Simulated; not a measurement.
# MnSi (F-43m): further runs, part 2 of 2

Earlier steps stand in the parts before.

**4. Relaxation of cell and atoms, HSE06, collinear spin, ferromagnetic start**

Contents of input:

```
crystal:
  lattice:
    - [0.0, 2.5272246, 2.5272246]
    - [2.5272246, 0.0, 2.5272246]
    - [2.5272246, 2.5272246, 0.0]
  atoms:
    - { symbol: Mn, position: [0.0, 0.0, 0.0], spin: 4.0 }
    - { symbol: Si, position: [0.25, 0.25, 0.25] }
hamiltonian:
  xc: hse06
  pseudopotentials: { kind: paw }
magnetization:
  spin_polarized: true
kpoints:
  mp_grid: { grid: [5, 5, 5] }
scf:
  occupations: { method: fermi_dirac, width: 0.05 }
output:
  forces: true
  stress: true
  eigenvalues: true
relax:
  f_tol: 0.01
  max_steps: 40
  cell: { stress_tol: 0.05 }
```

Potentials or basis: built-in PAW.

The log of the run:

```text
GPUs: using 1 of 1 available (devices: 1).
Engine: dft, x86_64-unknown-linux-gnu
Pseudopotentials: kind: paw
Pseudopotential: Mn, paw, valence charge 15, recommended cutoff 420 eV (normal), Mn.paw
Pseudopotential: Si, paw, valence charge 4, recommended cutoff 420 eV (normal), Si.paw
Functional definition: HSE06
  parameter a = 0.25
  parameter omega = 0.11/bohr
  exchange = pbe_x - a*pbe_x_sr(omega) + a*exact_x_sr(omega)
  correlation = pbe_c
device memory: the entry about to start is reckoned to put 0.7 GiB on a device that reports 63.2 GiB free (of which the cap on the GPU budget leaves the run 18.0 GiB)
GPU FFT provider: cuFFT
GPU libraries: cuBLAS 13.8.2, cuFFT 12.4.0, cuSOLVER 12.3.4
Crystal: 2 atoms, lattice volume = 32.282 Å³
Basis set: ecut = 420 eV, 609 PW (Γ), exchange–correlation on 48×48×48 points (8 copies of the dense FFT grid, shifted against one another)
Bands: 16, of which v1, the nominal top of the filled ones, is band 10 counted from 1 (9 counted from 0)
Symmetry: 24 space group operations
Space group: F-43m (ITA 216), of the structure as read, at distance tolerance 3.2e-5 Å
Magnetic group: BNS 216.74 (UNI 1576), of the structure as read, at distance tolerance 3.2e-5 Å
k-points: 10 of 125 (time reversal used)
Non-local potential: Mn, projectors of the file, l = 0: 3, l = 1: 2, l = 2: 3, l = 3: 1
Non-local potential: Si, projectors of the file, l = 0: 2, l = 1: 2, l = 2: 2
PAW form: soft (Blöchl's): semilocal exchange-correlation on the pseudo side does not see the compensation charge
PAW frozen core: Mn, regenerated for the run's functional, and the local potential with it (the file was generated under x = pbe(κ = 0.804, μ = 0.2195149727645171), c = pbe(β = 0.06672455060314922))
[... 596 lines left out ...]
  E_nonlocal   = 275.574039
  E_hartree    = 1164.752965
  E_xc         = -133.180717
  E_vxc        = -149.777973  (∫ρ·V_xc dr)
  E_exx        = -70.848177  (= α·E_x^exact, valence–valence)
  E_paw        = -1779.431058  (= ΣΔE_a)
  E_vpaw       = -251.803659  (= ΣTr[D̂ρ^β])
  E_aug_tail   = -0.000002  (compensation charges beyond the density's cutoff)
  E_ewald      = -1517.672325
  E_core_change = -0.255679  (= ΣΔE_core)
  E_smearing   = -0.006598  (= −TS)
  E_closure    = -0.000001  (closes the sum)
  Σ components = -4532.779335   (vs F -4532.779335, Δ=9.09e-13)
--- Forces (eV/Å), atoms counted from 1 ---
  atom   1  Mn    -0.00000000    -0.00000000    -0.00000000
  atom   2  Si     0.00000000     0.00000000     0.00000000
  max |Σ_I F_I| component: 4.16e-17 eV/Å
--- Stress (GPa, compression-positive) ---
        0.007356       0.000000       0.000000
        0.000000       0.007356       0.000000
        0.000000       0.000000       0.007356
  P = ⅓ Tr σ = 0.0074 GPa (0.074 kbar)
--- Band table (eV; the first three rows and the last of 20) ---
  k-point 0 ↑: bands = ["-81.1314", "-48.4772", "-48.4772", "-48.4772", "-3.4326", "1.1787", "1.1787", "1.1787", "1.5749", "1.5749", "11.0262", "11.0262", "11.0262", "12.4600", "13.2132", "13.2132"]
  k-point 1 ↑: bands = ["-81.1313", "-48.4778", "-48.4773", "-48.4773", "-2.9401", "1.1620", "1.2437", "1.2437", "1.5844", "1.5844", "7.6371", "10.1851", "10.1851", "12.5801", "14.0717", "14.0717"]
  k-point 2 ↑: bands = ["-81.1312", "-48.4785", "-48.4773", "-48.4773", "-1.9021", "1.2546", "1.2546", "1.6039", "1.7130", "1.7130", "3.8783", "9.3518", "9.3518", "12.3112", "13.9211", "13.9211"]
  k-point 9 ↓: bands = ["-75.7447", "-42.6687", "-42.6671", "-42.6655", "-2.0929", "2.8339", "3.7795", "4.8315", "7.5834", "8.4009", "9.2769", "9.7124", "10.4858", "14.1074", "14.4083", "15.3418"]
--- Relaxed structure (7 steps of the walk, 7 accepted, 2 SCFs on fresh bases) ---
  F+E_penalty+E_count = -4532.77933502 eV   max|allowed force component| = 5.378e-17 eV/Å   (the final SCF, on the basis selected at the relaxed cell)
  cell:  # Å, volume = 46.2594 Å³
    - [-2.1097086878504784e-33, 2.8492027833211817, 2.8492027833211817]
    - [2.8492027833211817, 3.148826754414551e-33, 2.8492027833211817]
    - [2.8492027833211817, 2.8492027833211817, 1.1616316414638068e-33]
  atoms:
    - { symbol: Mn, position: [4.28666131897347e-35, 1.0954801148487757e-34, -6.191844127406123e-35] }
    - { symbol: Si, position: [0.25, 0.25, 0.25] }
```

Run time: 2 min. Hardware: 1 × NVIDIA H100 80GB HBM3 with 2 threads of AMD EPYC 7R13 (Zen 3), shared host; peak memory 1.7 GiB.

Results:

| Item | Value |
| --- | --- |
| Free energy | -4532.7793 eV |
| Relaxed volume | 23.13 Å³/atom |
| Relaxed cell | a = 4.029 Å, b = 4.029 Å, c = 4.029 Å, α = 60.00°, β = 60.00°, γ = 60.00° |
| Space group after relaxing (to 0.05 Å) | F-43m (No. 216) |
| Energy gained by relaxing | 528.8 meV/atom |
| Ionic steps | 9 |
| Pressure after relaxing | 0.0 GPa |
| Band gap on the k mesh | none (metal or under the smearing width) |
| Net moment | 3.00 μB per cell |
| Absolute moment | 5.03 μB per cell |
| Site moments | Mn +3.83; Si -0.52 μB |

Step by step:
```tsv
step	energy change (eV)	largest force (eV/Å)	volume (Å³)
1	0.0000	0.0000	32.28
2	-0.7189	0.0000	37.36
3	-1.0034	0.0000	42.74
4	-1.0323	0.0000	45.03
5	-1.0328	0.0000	45.47
6	-1.0556	0.0000	45.47
7	-1.0572	0.0000	46.10
8	-1.0572	0.0000	46.26
9	-1.0576	0.0000	46.26
```

Final structure:
```xyz
2
Lattice="0.0000 2.8492 2.8492 2.8492 0.0000 2.8492 2.8492 2.8492 0.0000" Properties=species:S:1:pos:R:3 pbc="T T T"
Mn    0.0000    0.0000    0.0000
Si    1.4246    1.4246    1.4246
```

Levels at points of the mesh, in eV from the Fermi level:
Spin up:
| k point | band 7 | band 8 | band 9 | band 10 | band 11 | band 12 | band 13 | band 14 | band 15 | band 16 |
| --- | --- | --- | --- | --- | --- | --- | --- | --- | --- | --- |
| (0.00, 0.00, 0.00) | -4.48 | -4.48 | -4.08 | -4.08 | 5.37 | 5.37 | 5.37 | 6.80 | 7.56 | 7.56 |
Spin down:
| k point | band 6 | band 7 | band 8 | band 9 | band 10 | band 11 |
| --- | --- | --- | --- | --- | --- | --- |
| (0.00, 0.00, 0.00) | -0.65 | -0.65 | -0.65 | 3.28 | 3.28 | 6.65 |

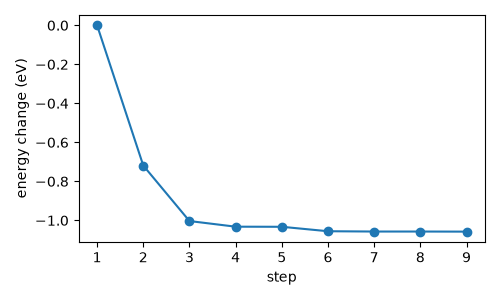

Energy along the run.

Caveat: the k mesh is coarse (spacing up to 0.43 Å⁻¹), so the values aren't converged, least of all with exact exchange; the magnetic or orbital state may not be the lowest; the volume moved by over 15 % within the run, which can make the end points rough; the plane-wave basis is chosen anew once the cell has moved, so the energies of steps on either side of that aren't comparable; the PAW data sets come from PBE, with cores solved anew for the run's functional, which leaves a small shift of forces and pressure.

**5. Relaxation of cell and atoms, HSE03, collinear spin, ferromagnetic start**

input: that of step 4 with these lines changed.

```diff
@@ -9,3 +9,3 @@
 hamiltonian:
-  xc: hse06
+  xc: { exchange: pbe, correlation: pbe, exx: { coeff: 0.25, omega: 0.3 } }
   pseudopotentials: { kind: paw }
@@ -21,2 +21,6 @@
   eigenvalues: true
+  write_density: true
+  write_potential: true
+  elf: true
+  volumetric_format: npy
 relax:
```

Potentials or basis: built-in PAW.

The log of the run:

```text
GPUs: using 1 of 1 available (devices: 1).
[... 4 set-up lines as earlier in the session ...]
Functional definition: unnamed
  parameter a_1 = 0.25
  parameter omega_1 = 0.3/angstrom
  exchange = pbe_x + (-a_1)*pbe_x_sr(omega_1) + a_1*exact_x_sr(omega_1)
[... 1 set-up line as earlier in the session ...]
device memory: the entry about to start is reckoned to put 0.7 GiB on a device that reports 64.5 GiB free (of which the cap on the GPU budget leaves the run 18.0 GiB)
GPU FFT provider: cuFFT
GPU libraries: cuBLAS 13.8.2, cuFFT 12.4.0, cuSOLVER 12.3.4
Crystal: 2 atoms, lattice volume = 32.282 Å³
Basis set: ecut = 420 eV, 609 PW (Γ), exchange–correlation on 48×48×48 points (8 copies of the dense FFT grid, shifted against one another)
Bands: 16, of which v1, the nominal top of the filled ones, is band 10 counted from 1 (9 counted from 0)
[... 2 set-up lines as earlier in the session ...]
Magnetic group: BNS 216.74 (UNI 1576), of the structure as read, at distance tolerance 3.2e-5 Å
k-points: 10 of 125 (time reversal used)
[... 8 set-up lines as earlier in the session ...]
Starting moments: Σ|m| = 4 μB on 1 of 2 sites
[... 1 set-up line as earlier in the session ...]
GPU buffer pool allocated for 13824 grid points (all kernels)
GPU transforms: local potential and band sums: pruned to the plane-wave sphere, on 24×24×24
Functional: x = pbe(κ = 0.804, μ = 0.2195149727645171), c = pbe(β = 0.06672455060314922), warm-up for x = pbe(κ = 0.804, μ = 0.2195149727645171) + 0.25 (exact − pbe) at short range (hse, ω = 0.3 Å⁻¹), c = pbe(β = 0.06672455060314922)
iter 1 solved again at ethr=4.25e-3 eV; its pass at ethr=1.00e-1 eV (dr2=8.07e-1 eV) is discarded
SCF iter   1: F=—  HF=-4532.251847 eV  |F-HF|=—  |Δ(HF+E_count)|=         —  Δρ=8.67e-2 (↑5.80e-2 ↓8.67e-2)  dr2=8.11e-1  dr2_m=1.43e0  M=2.630 μB ∫|m|=3.011 μB  β_m=0.30  ethr=4.25e-3  ⟨swp⟩=3.0  Hψ=1716  notcnv=0
preconditioner: auto → Kerker (q_TF=auto, 2.498 Å⁻¹)  [metal: Δε(μ)=0.083 eV  Ē_g=9.017 eV  σ=0.050 eV  W_gap=0.38  n_scr=14 (ndim 8)  ℏωp=21.7 eV  f_vac=0.000  D(μ)=2.15/eV (n_scr^D=14)]
[... 560 lines left out ...]
Absolute magnetization: 4.9986 μB (∫|ρ↑−ρ↓|, with the PAW one-centre terms)
Spin contamination: 0.9304 ħ² per cell (⟨S²⟩ above its minimum at these occupations)
Per-site moments (μB) at R_I (Å): [(3.813294754521694, 1.0175597903212816), (-0.5088402574284152, 1.0175597903212816)]
Free energy (F): -4532.784661 eV
Frozen-core exchange: fock
Harris-Foulkes:  -4532.784661 eV  (|F-HF|=8.19e-12)
Internal energy: -4532.777837 eV  (E = F + TS)
E sigma→0 (E₀):  -4532.781249 eV
Entropy (-TS):   -0.006824 eV (-3.412 meV/atom)
Fermi energy:    5.672076 eV
--- Per-component energies (eV) ---
  E_band       = -406.359471
  E_kinetic    = 338.531293
  E_local      = -2809.769286  (includes V_loc(G=0)·N_el)
  E_nonlocal   = 275.538942
  E_hartree    = 1164.709922
  E_xc         = -135.469621
  E_vxc        = -151.875194  (∫ρ·V_xc dr)
  E_exx        = -67.575560  (= α·E_x^exact, valence–valence)
  E_paw        = -1780.404233  (= ΣΔE_a)
  E_vpaw       = -253.053773  (= ΣTr[D̂ρ^β])
  E_aug_tail   = -0.000002  (compensation charges beyond the density's cutoff)
  E_ewald      = -1518.084766
  E_core_change = -0.254526  (= ΣΔE_core)
  E_smearing   = -0.006824  (= −TS)
  E_closure    = -0.000001  (closes the sum)
  Σ components = -4532.784661   (vs F -4532.784661, Δ=-9.09e-13)
--- Forces (eV/Å), atoms counted from 1 ---
  atom   1  Mn     0.00000000    -0.00000000     0.00000000
  atom   2  Si    -0.00000000    -0.00000000    -0.00000000
  max |Σ_I F_I| component: 8.67e-17 eV/Å
--- Stress (GPa, compression-positive) ---
        0.007374       0.000000       0.000000
        0.000000       0.007374      -0.000000
        0.000000      -0.000000       0.007374
  P = ⅓ Tr σ = 0.0074 GPa (0.074 kbar)
--- Band table (eV; the first three rows and the last of 20) ---
  k-point 0 ↑: bands = ["-80.9087", "-48.2548", "-48.2548", "-48.2548", "-3.2204", "1.3797", "1.3797", "1.3797", "1.7751", "1.7751", "10.8986", "10.8986", "10.8986", "12.3604", "13.0913", "13.0913"]
  k-point 1 ↑: bands = ["-80.9087", "-48.2554", "-48.2548", "-48.2548", "-2.7325", "1.3637", "1.4442", "1.4442", "1.7846", "1.7846", "7.5922", "10.0699", "10.0699", "12.4755", "13.9437", "13.9437"]
  k-point 2 ↑: bands = ["-80.9086", "-48.2564", "-48.2549", "-48.2549", "-1.7139", "1.4557", "1.4557", "1.7948", "1.9120", "1.9120", "3.9787", "9.2442", "9.2442", "12.2087", "13.8031", "13.8031"]
  k-point 9 ↓: bands = ["-75.5419", "-42.4741", "-42.4724", "-42.4709", "-1.8889", "2.9982", "3.9284", "4.9634", "7.4841", "8.2835", "9.1392", "9.5650", "10.3394", "13.9921", "14.2990", "15.2238"]
--- Relaxed structure (7 steps of the walk, 7 accepted, 2 SCFs on fresh bases) ---
  F+E_penalty+E_count = -4532.78466071 eV   max|allowed force component| = 1.509e-16 eV/Å   (the final SCF, on the basis selected at the relaxed cell)
  cell:  # Å, volume = 46.2217 Å³
    - [-1.9366358620717443e-33, 2.8484286974959083, 2.8484286974959083]
    - [2.8484286974959083, -5.4522459318069364e-33, 2.8484286974959083]
    - [2.8484286974959083, 2.8484286974959083, -9.810570111459713e-34]
  atoms:
    - { symbol: Mn, position: [6.668139829514288e-35, -6.668139829514288e-35, -7.303200765658502e-35] }
    - { symbol: Si, position: [0.24999999999999997, 0.24999999999999997, 0.24999999999999997] }
```

rho_z.tsv:

```text
# z_ang	rho[e/angstrom^3]	rho_spin[e/angstrom^3]
# format = dft-planar-average/11
# lattice	-0.000000000	2.848428697	2.848428697
# lattice	2.848428697	-0.000000000	2.848428697
# lattice	2.848428697	2.848428697	-0.000000000
# sites	2
# site	25	-0.000000000	-0.000000000	-0.000000000
# site	14	1.424214349	1.424214349	1.424214349
0.000000	1.316821e0	3.148806e-1
0.149196	1.243590e0	2.856043e-1
0.298392	1.028353e0	2.181714e-1
0.447587	7.635891e-1	1.390668e-1
0.596783	5.322198e-1	7.288983e-2
0.745979	3.715464e-1	2.872164e-2
0.895175	2.767275e-1	2.578026e-3
1.044371	2.249822e-1	-1.262440e-2
1.193566	1.958839e-1	-2.172042e-2
1.342762	1.777977e-1	-2.725958e-2
1.491958	1.651471e-1	-3.053683e-2
1.641154	1.545630e-1	-3.204975e-2
1.790350	1.436861e-1	-3.180274e-2
1.939545	1.316826e-1	-2.977722e-2
2.088741	1.193458e-1	-2.622529e-2
2.237937	1.082104e-1	-2.154536e-2
2.387133	9.955454e-2	-1.599830e-2
2.536329	9.426384e-2	-9.549979e-3
2.685524	9.342140e-2	-1.833436e-3
2.834720	9.918453e-2	7.866375e-3
2.983916	1.168789e-1	2.077083e-2
3.133112	1.590654e-1	3.917648e-2
3.282308	2.485837e-1	6.726328e-2
3.431503	4.125344e-1	1.105088e-1
3.580699	6.602806e-1	1.709525e-1
3.729895	9.545376e-1	2.397821e-1
3.879091	1.206230e0	2.957545e-1
```

v_z.tsv:

```text
# z_ang	v_es[eV]	v_tot_up[eV]	v_tot_dn[eV]
# format = dft-planar-average/11
# xc	{"exchange":"pbe","correlation":"pbe","exx":{"coeff":0.25,"omega":0.3}}
# density_cutoff_ev	1680
# datasets	Mn=:simpson_from_first_knot:soft:fock:shift=0	Si=:simpson_from_first_knot:soft:fock:shift=0
# lattice	-0.000000000	2.848428697	2.848428697
# lattice	2.848428697	-0.000000000	2.848428697
# lattice	2.848428697	2.848428697	-0.000000000
# sites	2
# site	25	-0.000000000	-0.000000000	-0.000000000
# site	14	1.424214349	1.424214349	1.424214349
0.000000	-1.723487e0	-1.103670e1	-1.092565e1
0.149196	-2.567721e0	-1.198997e1	-1.194475e1
0.298392	-3.306252e0	-1.275463e1	-1.273415e1
0.447587	-3.739657e0	-1.317548e1	-1.315851e1
0.596783	-3.735743e0	-1.308869e1	-1.307518e1
0.745979	-3.286909e0	-1.245000e1	-1.244894e1
[... 19 lines left out ...]
3.729895	2.749516e-1	-8.436211e0	-8.095386e0
3.879091	-8.180165e-1	-9.889543e0	-9.675922e0
```

Wall time 2.1 min (1 × NVIDIA H100 80GB HBM3 with 2 threads of AMD EPYC 7R13 (Zen 3), shared host); peak memory 1.7 GiB.

Results:

```
Free energy                            : -4532.7847 eV
Relaxed volume                         : 23.11 Å³/atom
Relaxed cell                           : a = 4.028 Å, b = 4.028 Å, c = 4.028 Å, α = 60.00°, β = 60.00°, γ = 60.00°
Space group after relaxing (to 0.05 Å) : F-43m (No. 216)
Energy gained by relaxing              : 524.1 meV/atom
Ionic steps                            : 9
Pressure after relaxing                : 0.0 GPa
Band gap on the k mesh                 : none (metal or under the smearing width)
Net moment                             : 3.00 μB per cell
Absolute moment                        : 5.00 μB per cell
Site moments                           : Mn +3.81; Si -0.51 μB
```

Step by step:
| step | energy change (eV) | largest force (eV/Å) | volume (Å³) |
| --- | --- | --- | --- |
| 1 | 0.0000 | 0.0000 | 32.28 |
| 2 | -0.7049 | 0.0000 | 37.27 |
| 3 | -0.9975 | 0.0000 | 42.85 |
| 4 | -1.0231 | 0.0000 | 45.01 |
| 5 | -1.0236 | 0.0000 | 45.43 |
| 6 | -1.0462 | 0.0000 | 45.43 |
| 7 | -1.0477 | 0.0000 | 46.07 |
| 8 | -1.0477 | 0.0000 | 46.22 |
| 9 | -1.0482 | 0.0000 | 46.22 |

Final structure:
```yaml
crystal:
  lattice:
    - [0.00000, 2.84843, 2.84843]
    - [2.84843, 0.00000, 2.84843]
    - [2.84843, 2.84843, 0.00000]
  atoms:
    - { symbol: Mn, position: [0.00000, 0.00000, 0.00000] }
    - { symbol: Si, position: [0.25000, 0.25000, 0.25000] }
```

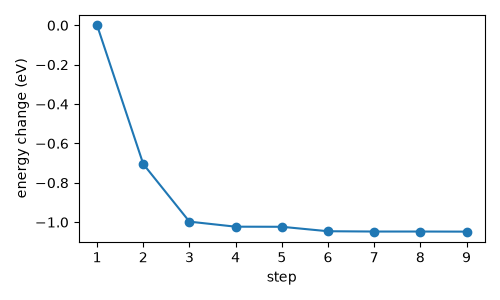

Energy along the run.

The maps below are laid out on the conventional cell.

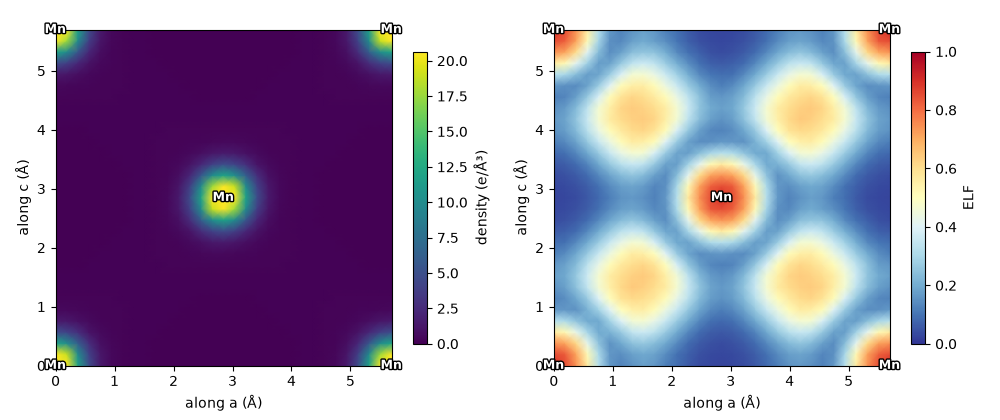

Density (left) and ELF (right) in the ac plane at y = 0.000 (fractional), which holds Mn. Only atoms in the plane are labelled; the density scale stops at 20.65 e/Å³. Both are smooth pseudo-fields of the valence electrons: close to the nuclei they are not physical.

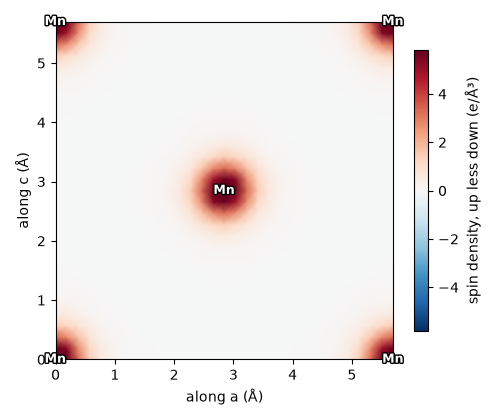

Spin density in the ac plane at y = 0.000 (fractional), which holds Mn.

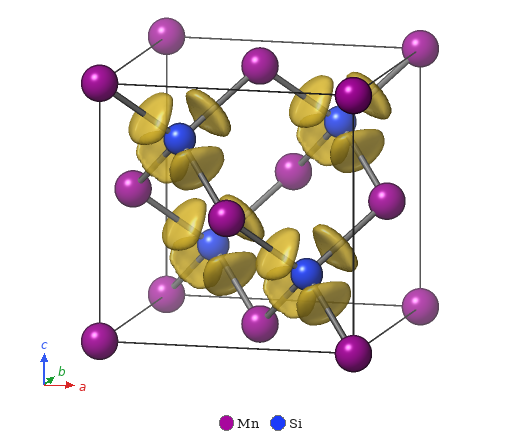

Surface of ELF = 0.80, just under the lower of the main maxima, in one cell; it is cut at the cell's faces.

The highest ELF values outside the cores: 0.86 on the Si–Mn line, 0.9 Å from Si.

Caveat: the k mesh is coarse (spacing up to 0.43 Å⁻¹), so the values aren't converged, least of all with exact exchange; the magnetic or orbital state may not be the lowest; the volume moved by over 15 % within the run, which can make the end points rough; the plane-wave basis is chosen anew once the cell has moved, so the energies of steps on either side of that aren't comparable; the PAW data sets come from PBE, with cores solved anew for the run's functional, which leaves a small shift of forces and pressure.

**6. Summary**

```csv
task,level,cell,gap on the mesh (eV),pressure (GPa),moment (μB),relaxed volume (Å³/atom)
single point,B3LYP,as given,none,26.5,2.33,-
relaxation of cell and atoms,B3LYP,relaxed,none,0.0,3.00,23.45
relaxation of cell and atoms,HSE06,relaxed,none,0.0,3.00,23.13
relaxation of cell and atoms,HSE03,relaxed,none,0.0,3.00,23.11
```

Alike in all rows: potentials or basis built-in PAW; spin collinear, ferromagnetic start; k mesh 5 × 5 × 5; cutoff (eV) 420; smearing fermi-dirac 0.05 eV; the mesh is coarse, so values aren't converged.

Caveats: all runs use coarse meshes; the magnetic or orbital state may not be the lowest; the PAW data sets come from PBE, with cores solved anew for the run's functional, which leaves a small shift of forces and pressure; the volume moved by over 15 % within the run, which can make the end points rough (some runs); the plane-wave basis is chosen anew once the cell has moved, so the energies of steps on either side of that aren't comparable (some runs); so large a pressure means that the cell lies far from this level's equilibrium, or that cutoff or potentials fall short (some runs); the thresholds are loose for stress (some runs).

Absolute energies hang on the potentials; compare differences alone.
